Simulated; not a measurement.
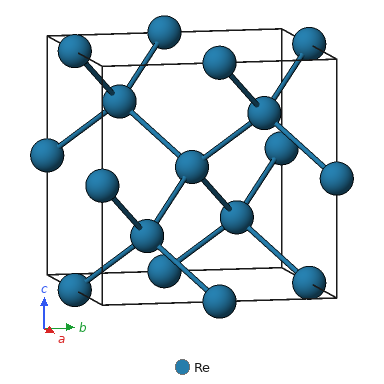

System: Re, space group Fd-3m (No. 227). The picture shows the conventional cell.

Starting cell:
```
CELL_PARAMETERS angstrom
0.00000 2.83519 2.83519
2.83519 0.00000 2.83519
2.83519 2.83519 0.00000
ATOMIC_POSITIONS crystal
Re 0.12500 0.12500 0.12500
Re 0.87500 0.87500 0.87500
```

One of the inputs:
```
crystal:
  lattice:
    - [0.0, 2.7968701024, 2.7968701024]
    - [2.7968701024, 0.0, 2.7968701024]
    - [2.7968701024, 2.7968701024, 0.0]
  atoms:
    - { symbol: Re, position: [0.125, 0.125, 0.125] }
    - { symbol: Re, position: [0.875, 0.875, 0.875] }
hamiltonian:
  xc: revpbe
  pseudopotentials:
    kind: paw
    paw:
      Re: "pseudopotentials/Re.paw"
basis:
  ecutwfc: 420
  fft_grid_basis: typed
kpoints:
  mp_grid: { grid: [11, 11, 11], shift: [0, 0, 0] }
magnetization:
  spin_polarized: false
scf:
  occupations: { method: fermi_dirac, width: 0.1 }
  lower_state_search: "off"
output:
  stress: true
  write_density: true
  write_potential: true
  elf: true
  volumetric_format: npy
```

Computed with an electronic-structure code: plane-wave DFT, scalar-relativistic PAW made under PBE with cores redone for the functional, no dispersion; the given relaxed cell is scaled uniformly, energy at zero smearing counts from the unscaled cell, pressure at the given Fermi-Dirac smearing is positive in compression. Level: revPBE, no spin polarisation.

wave cutoff 420 eV; smearing width 0.1 eV; k mesh 11×11×11.

V(given) is 22.79 Å³/atom.

Predict the energy change per atom and pressure against V/V(given). The V/V(given) takes the values 0.88, 0.92, 0.96, 1.00, 1.04, 1.08, 1.12.

A third-order Birch–Murnaghan fit gives V0 = 22.77 Å³/atom, B0 = 173 GPa and B′ = 4.2. The energy change per atom is 218 meV at V/V(given) 0.88 and 147 meV at 1.12; the lowest computed point is at V/V(given) 1.00 (0 meV). The pressure falls from 28.80 GPa at V/V(given) 0.88 to −15.36 GPa at 1.12, and changes sign near 1.00.

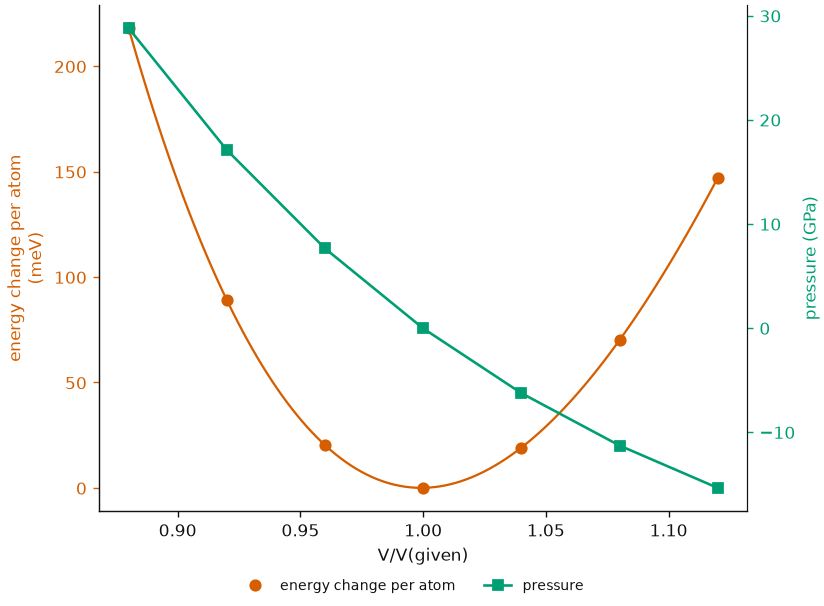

Run times: 7 timed runs behind this (revPBE equation of state; inputs of 2 atoms) took 1.1 to 1.6 s of wall time each (median 1.2 s), on 2 threads of Intel Xeon Platinum 8259CL (Skylake/Cascade Lake). The hosts were shared, and the program was a development build.
